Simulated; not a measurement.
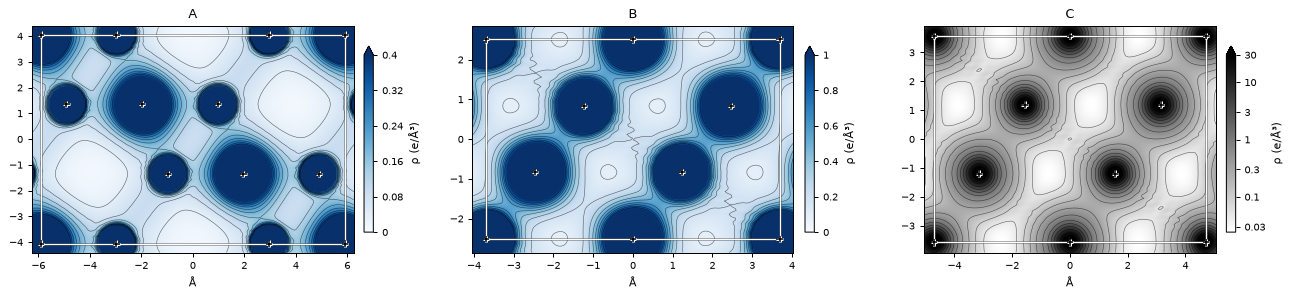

The valence pseudo-density of 3 systems, each on a plane through atoms (crosses mark nuclei in the plane).

Computed with an electronic-structure code, DFT, r2SCAN with spin-orbit coupling, plane waves, PAW.

System 1: GeSe, the (110) plane of the conventional cell. Space group R-3m; started from the rocksalt prototype, which need not be the ambient phase; changed on purpose from its base cell (epitaxial 111 strain +4.0%); computed pressure about −3 GPa in this cell.

System 2: Mg2Sn, the (110) plane of the conventional cell. Space group R-3m; started from the antifluorite prototype, which need not be the ambient phase; changed on purpose from its base cell (epitaxial 111 strain -2.0%).

System 3: GaN, the (110) plane of the conventional cell. Space group R-3m; started from the rocksalt prototype, which need not be the ambient phase; changed on purpose from its base cell (epitaxial 111 strain -3.0%); computed pressure about 14 GPa in this cell.

```xyz
6
Lattice="2.0453 0.0000 -2.0453 -2.0453 2.0453 0.0000 4.2587 4.2587 4.2587" Properties=species:S:1:pos:R:3 pbc="T T T"
Ga    0.0000    0.0000    0.0000
Ga    2.1013    2.1013    0.0560
Ga    2.1574    4.2026    2.1574
N     0.0280    2.0733    0.0280
N     2.1293    2.1293    2.1293
N     4.2306    4.2306    2.1854
```

Which map belongs to which system?

Panel A is system 2, Mg2Sn: the plane holds Sn and Mg. Mg–Sn (2.88 Å): the density is about 0.23 e/Å³ at the midpoint. Panel B is system 3, GaN: the plane holds Ga and N. Ga–N (2.07 Å): the density is about 0.56 e/Å³ at the midpoint. Panel C is system 1, GeSe: the plane holds Ge and Se. Ge–Se (2.86 Å): the density is about 0.26 e/Å³ at the midpoint.

Time and hardware: 3 timed runs behind this (inputs of 2 to 3 atoms) took 12 to 19 s of wall time each, on one NVIDIA H100 GPU, with 2 threads of AMD EPYC 7R13 (Zen 3). The hosts were shared, and the program was a development build.
